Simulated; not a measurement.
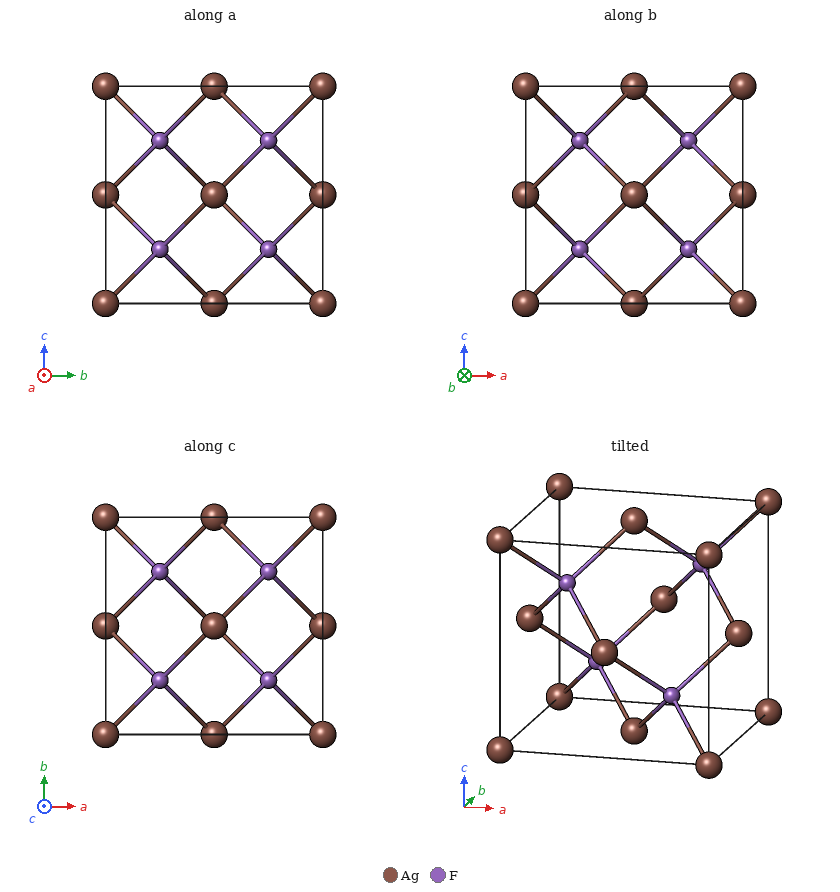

The figure gives a ball-and-stick picture of the atoms, viewed along the a axis, along the b axis, along the c axis and slightly off an axis. Lines trace the edges of the conventional unit cell.

Lattice parameters: a = 5.2870 Å, b = 5.2870 Å, c = 5.2870 Å, α = 90.000°, β = 90.000°, γ = 90.000°.

**Give the structure in the form of a CIF with its space group and independent sites.**

```cif
data_structure
_symmetry_space_group_name_H-M 'F -4 3 m'
_symmetry_Int_Tables_number 216
_cell_length_a 5.2870
_cell_length_b 5.2870
_cell_length_c 5.2870
_cell_angle_alpha 90.000
_cell_angle_beta 90.000
_cell_angle_gamma 90.000
_cell_volume 147.78
loop_
_atom_site_label
_atom_site_type_symbol
_atom_site_symmetry_multiplicity
_atom_site_Wyckoff_symbol
_atom_site_fract_x
_atom_site_fract_y
_atom_site_fract_z
_atom_site_occupancy
Ag1 Ag 4 a 0.0000 0.0000 0.0000 1
F1 F 4 d 0.2500 0.2500 0.7500 1
```

It derives from a structure type filled with these elements by a generator (whether the compound takes this form wasn't checked). Earlier steps of the study may have refined or changed the cell and positions. It was run through an electronic-structure code as a DFT input.

The PBEsol single point behind this (2 atoms in its input) took 3.7 s (wall time) on one thread of Intel Xeon 6975P-C (Granite Rapids), with a peak memory of 0.41 GiB. The command was `dft run input.yaml --threads 1 --pin off --max-ram 1228MiB --backend cpu --events-out ev --progress --plain --runs-dir out`. The host was shared, and the program was a development build.
